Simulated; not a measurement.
# Run report: KPb, geometry relaxation

System: KPb (Fm-3m, 2 atoms in the cell).
Method: DFT PBE, scalar-relativistic, plane waves, PAW, no spin polarisation.

The structure was made by swapping elements on the sites of another compound; it need not be a known phase. It belongs to a series of runs on one base structure; here: rock salt type (Fm-3m, No. 225). Figures and captions count atoms from 1; the log counts them from 0 in places.

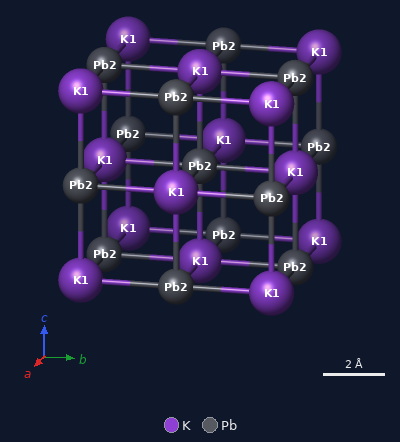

The input geometry (ball-and-stick view of the cell 4 times as large as that of the calculation, set on its symmetry axes, seen slightly off an axis; atoms are numbered from 1 in the order of the input).

**Key numbers**

| quantity | value |
| --- | --- |
| outcome | converged |
| space group (tolerance 0.01 Å) | Fm-3m (225) |
| electrons treated | 23 |
| free energy | −13443.4379 eV |
| Fermi energy | 4.304 eV |
| gap on the k-point mesh | none (metallic) |
| pressure | 0.18 GPa |
| final volume | 91.46 Å³ |
| largest force (length of the vector) at the end | under 0.001 eV/Å |
| final cell | a = 5.057 Å, b = 5.057 Å, c = 5.057 Å, α = 60.00°, β = 60.00°, γ = 60.00° |
| hardware | 1 thread of Intel Xeon (Granite Rapids), 192 GiB of memory available, shared host |
| wall time | 2.6 s |
| peak memory | 0.36 GiB |

**Remarks**

Spin–orbit coupling is left out, which matters for Pb.

**Input file**
```yaml
crystal:
  lattice:
    - [0.0, 3.248178239, 3.248178239]
    - [3.248178239, 0.0, 3.248178239]
    - [3.248178239, 3.248178239, 0.0]
  atoms:
    - { symbol: K, position: [0.0, 0.0, 0.0] }
    - { symbol: Pb, position: [0.5, 0.5, 0.5] }
basis:
  ecutwfc: 420
kpoints:
  mp_grid: { grid: [4, 4, 4] }
hamiltonian:
  xc: pbe
scf:
  occupations: { method: gaussian, width: 0.1 }
  lower_state_search: "off"
output:
  forces: true
  stress: true
  eigenvalues: true
relax:
  adjacent_minimum: "off"
  f_tol: 0.04
  max_steps: 70
  cell: { stress_tol: 0.4 }
```

Launched with:
```bash
dft run input.yaml --threads 1 --pin off --max-ram 2560MiB --backend cpu --events-out ev --progress --plain --runs-dir out
```

**Output**
```
Engine: dft, x86_64-unknown-linux-gnu
Pseudopotentials: kind: paw
Pseudopotential: K, paw, valence charge 9, recommended cutoff 420 eV (normal), K.paw
Pseudopotential: Pb, paw, valence charge 14, recommended cutoff 420 eV (normal), Pb.paw
Functional definition: PBE
  parameter kappa = 0.804
  parameter beta = 0.06672455060314922
  exchange = pbe_x(kappa = kappa, mu = beta*pi^2/3)
  correlation = pbe_c(beta = beta)
Crystal: 2 atoms, lattice volume = 68.541 Å³
Basis set: ecut = 420 eV, 1363 PW (Γ), exchange–correlation on 64×64×64 points (8 copies of the dense FFT grid, shifted against one another)
Bands: 16, of which v1, the nominal top of the filled ones, is band 12 counted from 1 (11 counted from 0)
Symmetry: 48 space group operations
Space group: Fm-3m (ITA 225), of the structure as read, at distance tolerance 4.1e-5 Å
k-points: 8 of 64
Non-local potential: K, projectors of the file, l = 0: 3, l = 1: 2, l = 2: 2
Non-local potential: Pb, projectors of the file, l = 0: 2, l = 1: 2, l = 2: 2, l = 3: 2
PAW form: soft (Blöchl's): semilocal exchange-correlation on the pseudo side does not see the compensation charge
PAW one-centre angular grid: K, 110 points (default); XC on 64 Gauss nodes
PAW one-centre angular grid: Pb, 590 points (default); XC on 64 Gauss nodes
Initial density: superposition of atomic densities (neutral atoms: chi_scale 0, normalization atom), corrected by the library's trained network
Initial wavefunctions: pseudopotential atomic-orbital guess
Functional: x = pbe(κ = 0.804, μ = 0.2195149727645171), c = pbe(β = 0.06672455060314922)
SCF iter   1: F=—  HF=-13443.071112 eV  |F-HF|=—  |Δ(HF+E_count)|=         —  Δρ=6.49e-4  dr2=2.42e-4  ethr=1.77e-3  ⟨swp⟩=6.5  Hψ=717  notcnv=0
preconditioner: auto → none  [insulator: Δε(μ)=0.754 eV  Ē_g=16.880 eV  σ=0.100 eV  W_gap=0.57  n_scr=14 (ndim 8)  ℏωp=20.6 eV  f_vac=0.000  D(μ)=6.88/eV (n_scr^D=88)  ε∞_Penn≈2.5]
SCF iter   2: F=—  HF=-13443.070469 eV  |F-HF|=—  |Δ(HF+E_count)|=   6.43e-4  Δρ=5.15e-4  dr2=1.49e-4  ethr=1.05e-6  ⟨swp⟩=2.0  Hψ=285  notcnv=0
SCF iter   3: F=—  HF=-13443.070465 eV  |F-HF|=—  |Δ(HF+E_count)|=   3.63e-6  Δρ=2.27e-4  dr2=2.18e-5  ethr=6.50e-7  ⟨swp⟩=2.1  Hψ=198  notcnv=0
SCF iter   4: F=—  HF=-13443.070495 eV  |F-HF|=—  |Δ(HF+E_count)|=   2.92e-5  Δρ=6.30e-5  dr2=3.12e-6  ethr=9.49e-8  ⟨swp⟩=2.0  Hψ=205  notcnv=0
SCF iter   5: F=—  HF=-13443.070494 eV  |F-HF|=—  |Δ(HF+E_count)|=   1.03e-6  Δρ=2.59e-5  dr2=5.29e-7  ethr=1.36e-8  ⟨swp⟩=2.0  Hψ=181  notcnv=0
SCF iter   6: F=-13443.070493 eV  HF=-13443.070493 eV  |F-HF|=1.36e-8  |Δ(HF+E_count)|=   2.06e-7  Δρ=3.83e-6  dr2=1.47e-8  ethr=4.35e-10  ⟨swp⟩=5.4  Hψ=681  notcnv=0
SCF 1 converged in 6 iterations: F = -13443.070493 eV  dr2 = 1.47e-8
  greatest PAW one-centre occupation: 0.989 electrons in one spin orbital (limit 2), on the K atom at site 0 (counted from 0), in its partial waves of l = 0
relax step   1: F+E_penalty+E_count = -13443.07049330 eV  Δ(F+E_penalty+E_count) = +0.000e0 eV  max|allowed force component| = 7.218e-29 eV/Å  Δτ_max = 0.0000 Å  P = +6.376 GPa  Ω = 68.541 Å³  (6 SCF iters, dr2 threshold 1.00e-7 eV, accepted)
Crystal: 2 atoms, lattice volume = 79.062 Å³
Basis set: ecut = 420 eV, 1471 PW (Γ), exchange–correlation on 64×64×64 points (8 copies of the dense FFT grid, shifted against one another)
Initial density: handed on by an earlier stage of this run
Initial wavefunctions: those handed on with the density
iter 1 solved again at ethr=6.95e-5 eV; its pass at ethr=3.10e-3 eV (dr2=1.60e-2 eV) is discarded
SCF iter   1: F=—  HF=-13443.353349 eV  |F-HF|=—  |Δ(HF+E_count)|=         —  Δρ=2.91e-3  dr2=1.65e-2  ethr=6.95e-5  ⟨swp⟩=1.0  Hψ=942  notcnv=0
preconditioner: auto → none  [insulator: Δε(μ)=0.689 eV  Ē_g=16.663 eV  σ=0.100 eV  W_gap=0.58  n_scr=14 (ndim 8)  ℏωp=19.1 eV  f_vac=0.000  D(μ)=6.86/eV (n_scr^D=64)  ε∞_Penn≈2.3]
SCF iter   2: F=—  HF=-13443.345990 eV  |F-HF|=—  |Δ(HF+E_count)|=   7.36e-3  Δρ=1.14e-3  dr2=5.56e-4  ethr=6.95e-5  ⟨swp⟩=2.1  Hψ=254  notcnv=0
SCF iter   3: F=—  HF=-13443.345867 eV  |F-HF|=—  |Δ(HF+E_count)|=   1.24e-4  Δρ=4.01e-4  dr2=6.38e-5  ethr=2.42e-6  ⟨swp⟩=2.8  Hψ=220  notcnv=0
SCF iter   4: F=—  HF=-13443.345885 eV  |F-HF|=—  |Δ(HF+E_count)|=   1.79e-5  Δρ=5.86e-5  dr2=1.61e-6  ethr=2.77e-7  ⟨swp⟩=2.9  Hψ=213  notcnv=0
SCF iter   5: F=-13443.345887 eV  HF=-13443.345887 eV  |F-HF|=5.22e-8  |Δ(HF+E_count)|=   2.82e-6  Δρ=1.35e-5  dr2=9.66e-8  ethr=8.70e-10  ⟨swp⟩=7.0  Hψ=644  notcnv=0
SCF 2 converged in 5 iterations: F = -13443.345887 eV  dr2 = 9.66e-8
  greatest PAW one-centre occupation: 0.988 electrons in one spin orbital (limit 2), on the K atom at site 0 (counted from 0), in its partial waves of l = 0
relax step   2: F+E_penalty+E_count = -13443.34588740 eV  Δ(F+E_penalty+E_count) = -2.754e-1 eV  max|allowed force component| = 4.036e-29 eV/Å  Δτ_max = 0.0000 Å  P = +2.467 GPa  Ω = 79.062 Å³  energy of the carried Pulay correction = -6.984e-4 eV  (5 SCF iters, dr2 threshold 2.00e-7 eV, accepted)
Crystal: 2 atoms, lattice volume = 87.516 Å³
Basis set: ecut = 420 eV, 1687 PW (Γ), exchange–correlation on 64×64×64 points (8 copies of the dense FFT grid, shifted against one another)
iter 1 solved again at ethr=3.87e-5 eV; its pass at ethr=3.10e-3 eV (dr2=8.91e-3 eV) is discarded
SCF iter   1: F=—  HF=-13443.430003 eV  |F-HF|=—  |Δ(HF+E_count)|=         —  Δρ=1.97e-3  dr2=9.27e-3  ethr=3.87e-5  ⟨swp⟩=1.4  Hψ=887  notcnv=0
preconditioner: auto → none  [insulator: Δε(μ)=0.577 eV  Ē_g=16.455 eV  σ=0.100 eV  W_gap=0.59  n_scr=14 (ndim 8)  ℏωp=18.2 eV  f_vac=0.000  D(μ)=6.85/eV (n_scr^D=64)  ε∞_Penn≈2.2]
SCF iter   2: F=—  HF=-13443.425710 eV  |F-HF|=—  |Δ(HF+E_count)|=   4.29e-3  Δρ=8.15e-4  dr2=3.32e-4  ethr=3.87e-5  ⟨swp⟩=2.2  Hψ=220  notcnv=0
SCF iter   3: F=—  HF=-13443.425606 eV  |F-HF|=—  |Δ(HF+E_count)|=   1.04e-4  Δρ=2.74e-4  dr2=3.33e-5  ethr=1.45e-6  ⟨swp⟩=2.6  Hψ=218  notcnv=0
SCF iter   4: F=—  HF=-13443.425606 eV  |F-HF|=—  |Δ(HF+E_count)|=   4.05e-7  Δρ=4.53e-5  dr2=9.86e-7  ethr=1.45e-7  ⟨swp⟩=2.9  Hψ=213  notcnv=0
SCF iter   5: F=-13443.425608 eV  HF=-13443.425608 eV  |F-HF|=4.99e-8  |Δ(HF+E_count)|=   1.48e-6  Δρ=1.05e-5  dr2=5.87e-8  ethr=8.70e-10  ⟨swp⟩=6.8  Hψ=603  notcnv=0
SCF 3 converged in 5 iterations: F = -13443.425608 eV  dr2 = 5.87e-8
relax step   3: F+E_penalty+E_count = -13443.42560793 eV  Δ(F+E_penalty+E_count) = -7.972e-2 eV  max|allowed force component| = 8.908e-29 eV/Å  Δτ_max = 0.0000 Å  P = +0.710 GPa  Ω = 87.516 Å³  energy of the carried Pulay correction = -1.170e-3 eV  (5 SCF iters, dr2 threshold 2.00e-7 eV, accepted)
Crystal: 2 atoms, lattice volume = 91.463 Å³
Basis set: ecut = 420 eV, 1807 PW (Γ), exchange–correlation on 64×64×64 points (8 copies of the dense FFT grid, shifted against one another)
iter 1 solved again at ethr=7.26e-6 eV; its pass at ethr=3.10e-3 eV (dr2=1.67e-3 eV) is discarded
SCF iter   1: F=—  HF=-13443.436288 eV  |F-HF|=—  |Δ(HF+E_count)|=         —  Δρ=8.47e-4  dr2=1.83e-3  ethr=7.26e-6  ⟨swp⟩=1.6  Hψ=876  notcnv=0
preconditioner: auto → none  [insulator: Δε(μ)=0.539 eV  Ē_g=16.347 eV  σ=0.100 eV  W_gap=0.59  n_scr=14 (ndim 8)  ℏωp=17.8 eV  f_vac=0.000  D(μ)=6.85/eV (n_scr^D=64)  ε∞_Penn≈2.2]
SCF iter   2: F=—  HF=-13443.435430 eV  |F-HF|=—  |Δ(HF+E_count)|=   8.58e-4  Δρ=3.61e-4  dr2=6.90e-5  ethr=7.26e-6  ⟨swp⟩=2.4  Hψ=207  notcnv=0
SCF iter   3: F=—  HF=-13443.435403 eV  |F-HF|=—  |Δ(HF+E_count)|=   2.68e-5  Δρ=1.20e-4  dr2=6.56e-6  ethr=3.00e-7  ⟨swp⟩=2.5  Hψ=212  notcnv=0
SCF iter   4: F=—  HF=-13443.435403 eV  |F-HF|=—  |Δ(HF+E_count)|=   2.01e-7  Δρ=2.12e-5  dr2=2.18e-7  ethr=2.85e-8  ⟨swp⟩=2.8  Hψ=211  notcnv=0
SCF iter   5: F=-13443.435403 eV  HF=-13443.435403 eV  |F-HF|=1.02e-8  |Δ(HF+E_count)|=   2.69e-7  Δρ=4.98e-6  dr2=1.30e-8  ethr=8.70e-10  ⟨swp⟩=5.6  Hψ=573  notcnv=0
SCF 4 converged in 5 iterations: F = -13443.435403 eV  dr2 = 1.30e-8
relax step   4: F+E_penalty+E_count = -13443.43540333 eV  Δ(F+E_penalty+E_count) = -9.795e-3 eV  max|allowed force component| = 3.425e-29 eV/Å  Δτ_max = 0.0000 Å  P = +0.119 GPa  Ω = 91.463 Å³  energy of the carried Pulay correction = -1.368e-3 eV  (5 SCF iters, dr2 threshold 2.00e-7 eV, accepted)
Basis set: ecut = 420 eV, 1807 PW (Γ), exchange–correlation on 72×72×72 points (8 copies of the dense FFT grid, shifted against one another)
Initial wavefunctions: pseudopotential atomic-orbital guess (no wavefunctions were taken with the density)
iter 1 solved again at ethr=9.81e-7 eV; its pass at ethr=3.10e-3 eV (dr2=2.26e-4 eV) is discarded
SCF iter   1: F=—  HF=-13443.437803 eV  |F-HF|=—  |Δ(HF+E_count)|=         —  Δρ=1.13e-4  dr2=1.99e-6  ethr=9.81e-7  ⟨swp⟩=2.2  Hψ=1008  notcnv=0
preconditioner: auto → none  [insulator: Δε(μ)=0.544 eV  Ē_g=16.325 eV  σ=0.100 eV  W_gap=0.59  n_scr=14 (ndim 8)  ℏωp=17.8 eV  f_vac=0.000  D(μ)=6.85/eV (n_scr^D=64)  ε∞_Penn≈2.2]
SCF iter   2: F=—  HF=-13443.437838 eV  |F-HF|=—  |Δ(HF+E_count)|=   3.49e-5  Δρ=5.42e-5  dr2=3.35e-7  ethr=8.66e-9  ⟨swp⟩=2.4  Hψ=214  notcnv=0
SCF iter   3: F=—  HF=-13443.437850 eV  |F-HF|=—  |Δ(HF+E_count)|=   1.18e-5  Δρ=9.48e-6  dr2=1.43e-8  ethr=1.46e-9  ⟨swp⟩=2.0  Hψ=211  notcnv=0
SCF iter   4: F=-13443.437850 eV  HF=-13443.437850 eV  |F-HF|=1.92e-9  |Δ(HF+E_count)|=   3.31e-7  Δρ=9.47e-7  dr2=3.13e-10  ethr=5.57e-12  ⟨swp⟩=7.0  Hψ=632  notcnv=0
SCF 5 converged in 4 iterations: F = -13443.437850 eV  dr2 = 3.13e-10
relax step   5: F+E_penalty+E_count = -13443.43785037 eV  Δ(F+E_penalty+E_count) = -2.447e-3 eV  max|allowed force component| = 7.593e-29 eV/Å  Δτ_max = 0.0000 Å  P = +0.175 GPa  Ω = 91.463 Å³  stress off target by 1.75e-1 GPa  SCF on the basis re-selected at this cell (its energy is not comparable with the rows above)  (4 SCF iters)
```

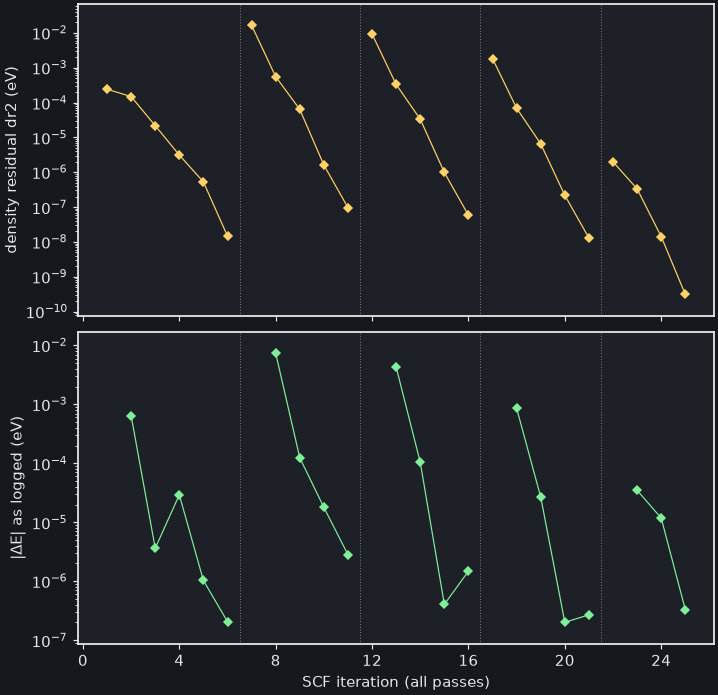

Convergence of the self-consistent field: density residual dr2 and size of the energy change against the SCF iteration. The dotted lines part the SCF passes of the relaxation: geometry steps, rejected trials and re-solves on a re-selected basis. The 5 passes take 4 to 6 iterations each, 25 in all.

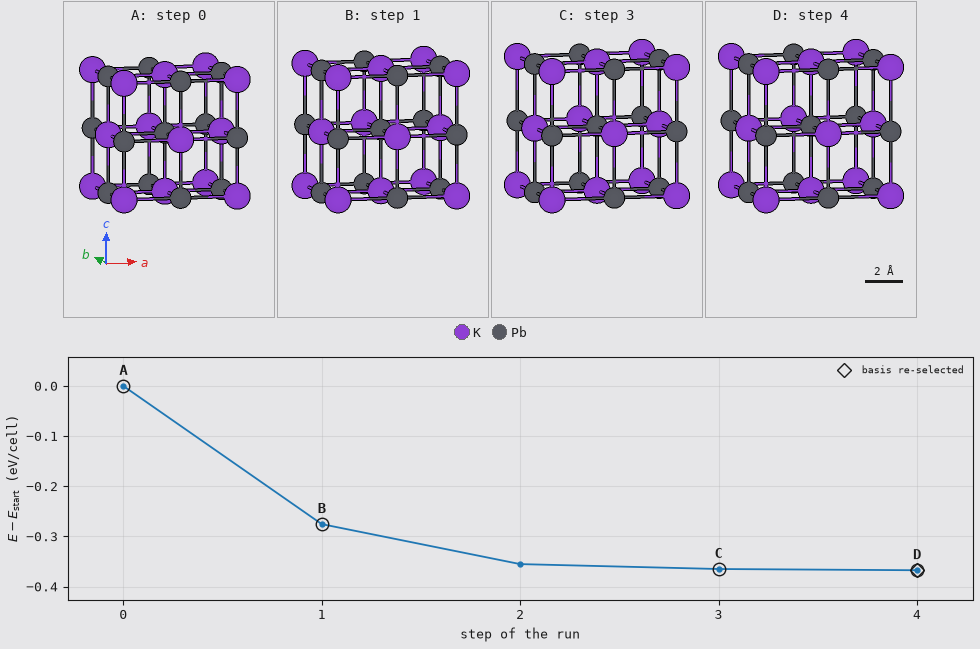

Frames of the relaxation (ball-and-stick view of the cell 4 times as large as that of the calculation, set on its symmetry axes, seen slightly off an axis) above the curves, on which the letters mark them (the first geometry is step 0 here and step 1 in the log).

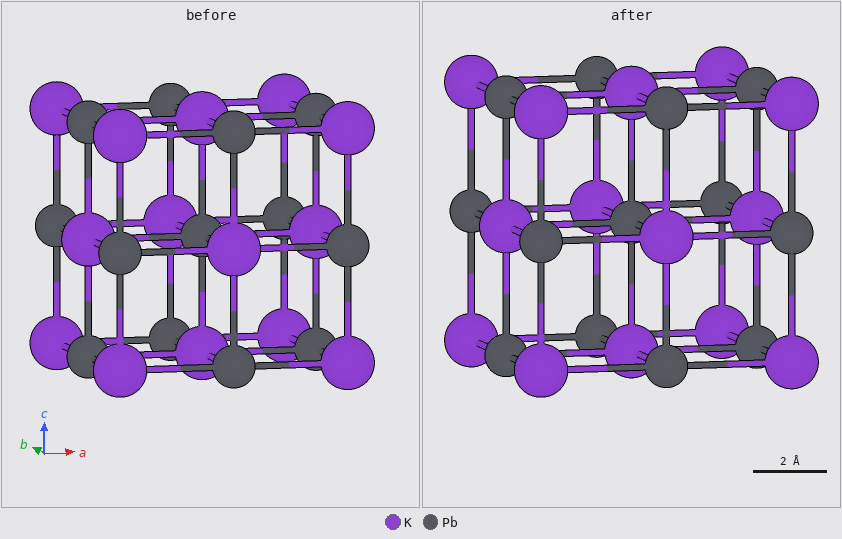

Before (left) and after (right) the relaxation, at one scale (ball-and-stick view of the cell 4 times as large as that of the calculation, set on its symmetry axes, seen slightly off an axis). The atoms keep their places relative to the cell (all moves are under 0.005 Å). The volume changes by +33.4 %, with a = b = c 6.496 → 7.152 Å (+10.1 %). Among the contacts that change: K1–Pb2 3.248 → 3.576 Å. The space group stays Fm-3m (No. 225). The energy falls by 0.365 eV per cell of the calculation in 3 geometry steps. All forces vanish by symmetry, so only the cell relaxes. Pressure: 6.38 GPa at the start and 0.18 GPa at the end. A last SCF at the same geometry on a re-selected plane-wave basis shifts the energy by −2.4 meV per cell of the calculation. (Atoms are counted from 1 in the order of the input.)

```
basis re-selected at this cell: Δ(F+E_penalty+E_count) = -2.447e-3 eV, ΔP = +0.056 GPa vs the last step (what re-selecting the basis moved, of the pressure what is left beyond the Pulay correction that the steps carried, after the strain that the cell walked since its last selection, with what the two solves' SCF thresholds leave and, on support functions, any second-order correction that the steps lacked; it is no measure of the basis error at this ecutwfc). The dense FFT grid was sized anew with the basis: this SCF ran on 36×36×36 points, the steps before it on 32×32×32, so part of this shift can come from that change (see relax.cell in the input reference). This SCF's stress stands 1.75e-1 GPa from its target on what of the cell is left free (relax.cell.stress_tol is 4.00e-1 GPa) and its largest allowed force component is 7.59e-29 eV/Å (relax.f_tol is 4.00e-2 eV/Å): within both
SCF converged after 4 iterations
Free energy (F): -13443.437850 eV
Harris-Foulkes:  -13443.437850 eV  (|F-HF|=1.92e-9)
Internal energy: -13443.403606 eV  (E = F + TS)
E sigma→0 (E₀):  -13443.420728 eV
Entropy (-TS):   -0.034245 eV (-17.122 meV/atom)
Fermi energy:    4.304085 eV
--- Per-component energies (eV) ---
  E_band       = -233.927708
  E_kinetic    = 541.438622
  E_local      = -2022.515590  (includes V_loc(G=0)·N_el)
  E_nonlocal   = 362.398092
  E_hartree    = 771.894235
  E_xc         = -353.769758
  E_vxc        = -294.490860  (∫ρ·V_xc dr)
  E_paw        = -11187.926599  (= ΣΔE_a)
  E_vpaw       = -364.546448  (= ΣTr[D̂ρ^β])
  E_aug_tail   = 0.000045  (compensation charges beyond the density's cutoff)
  E_ewald      = -1554.922652
  E_smearing   = -0.034245  (= −TS)
  E_closure    = -0.000000  (closes the sum)
  Σ components = -13443.437850   (vs F -13443.437850, Δ=0.00e0)
--- Forces (eV/Å), atoms counted from 1 ---
  atom   1  K     -0.00000000     0.00000000    -0.00000000
  atom   2  Pb     0.00000000    -0.00000000     0.00000000
  max |Σ_I F_I| component: 1.51e-28 eV/Å
--- Stress (GPa, compression-positive) ---
        0.175189       0.000000       0.000000
       -0.000000       0.175189       0.000000
        0.000000      -0.000000       0.175189
  P = ⅓ Tr σ = 0.1752 GPa (1.752 kbar)
--- Band table (eV; the first three rows and the last of 8) ---
  k-point 0: bands = ["-26.2461", "-12.6498", "-12.6498", "-12.6281", "-12.6281", "-12.6281", "-9.7563", "-9.7563", "-9.7563", "-4.1356", "5.8808", "5.8808", "5.8808", "6.9124", "8.7375", "8.7375"]
  k-point 1: bands = ["-26.2452", "-12.6535", "-12.6535", "-12.6277", "-12.6260", "-12.6260", "-9.7888", "-9.7509", "-9.7509", "-3.8997", "3.7921", "5.3490", "5.3490", "7.7975", "9.3931", "9.3931"]
  k-point 2: bands = ["-26.2443", "-12.6573", "-12.6573", "-12.6274", "-12.6236", "-12.6236", "-9.8201", "-9.7455", "-9.7455", "-3.6345", "2.7127", "4.9644", "4.9644", "7.8485", "10.2056", "10.6742"]
  k-point 7: bands = ["-26.2438", "-12.6528", "-12.6492", "-12.6258", "-12.6258", "-12.6203", "-9.7851", "-9.7851", "-9.7693", "-3.6167", "3.7967", "3.7967", "4.2523", "9.2060", "9.2060", "9.4753"]
--- Relaxed structure (4 steps of the walk, 4 accepted, 1 SCFs on fresh bases) ---
  F+E_penalty+E_count = -13443.43785037 eV   max|allowed force component| = 7.593e-29 eV/Å   (the final SCF, on the basis selected at the relaxed cell)
  cell:  # Å, volume = 91.4626 Å³
    - [7.831063484449262e-34, 3.5760577704131813, 3.5760577704131813]
    - [3.5760577704131813, -2.573162876612273e-33, 3.5760577704131813]
    - [3.5760577704131813, 3.5760577704131813, -7.96458981752707e-34]
  atoms:
    - { symbol: K, position: [-2.3469994980174966e-35, 1.72936805116038e-35, 4.199893838525932e-35] }
    - { symbol: Pb, position: [0.5, 0.5, 0.5] }
```

**Trajectory as extended XYZ (Å, eV, eV/Å), 5 frames, from step=1 to step=5**
```
2
Lattice="0.0000 3.2482 3.2482 3.2482 0.0000 3.2482 3.2482 3.2482 0.0000" Properties=species:S:1:pos:R:3:forces:R:3 step=1 energy=-13443.07049 pressure_GPa=6.38
K     0.0000    0.0000    0.0000    0.0000   0.0000   0.0000
Pb    3.2482    3.2482    3.2482    0.0000   0.0000   0.0000
2
Lattice="0.0000 3.4065 3.4065 3.4065 0.0000 3.4065 3.4065 3.4065 0.0000" Properties=species:S:1:pos:R:3:forces:R:3 step=2 energy=-13443.34589 pressure_GPa=2.47
K     0.0000    0.0000    0.0000    0.0000   0.0000   0.0000
Pb    3.4065    3.4065    3.4065    0.0000   0.0000   0.0000
2
Lattice="0.0000 3.5239 3.5239 3.5239 0.0000 3.5239 3.5239 3.5239 0.0000" Properties=species:S:1:pos:R:3:forces:R:3 step=3 energy=-13443.42561 pressure_GPa=0.71
K     0.0000    0.0000    0.0000    0.0000   0.0000   0.0000
Pb    3.5239    3.5239    3.5239    0.0000   0.0000   0.0000
2
Lattice="0.0000 3.5761 3.5761 3.5761 0.0000 3.5761 3.5761 3.5761 0.0000" Properties=species:S:1:pos:R:3:forces:R:3 step=4 energy=-13443.43540 pressure_GPa=0.12
K     0.0000    0.0000    0.0000    0.0000   0.0000   0.0000
Pb    3.5761    3.5761    3.5761    0.0000   0.0000   0.0000
2
Lattice="0.0000 3.5761 3.5761 3.5761 0.0000 3.5761 3.5761 3.5761 0.0000" Properties=species:S:1:pos:R:3:forces:R:3 step=5 energy=-13443.43785 pressure_GPa=0.18
K     0.0000    0.0000    0.0000    0.0000   0.0000   0.0000
Pb    3.5761    3.5761    3.5761    0.0000   0.0000   0.0000
```
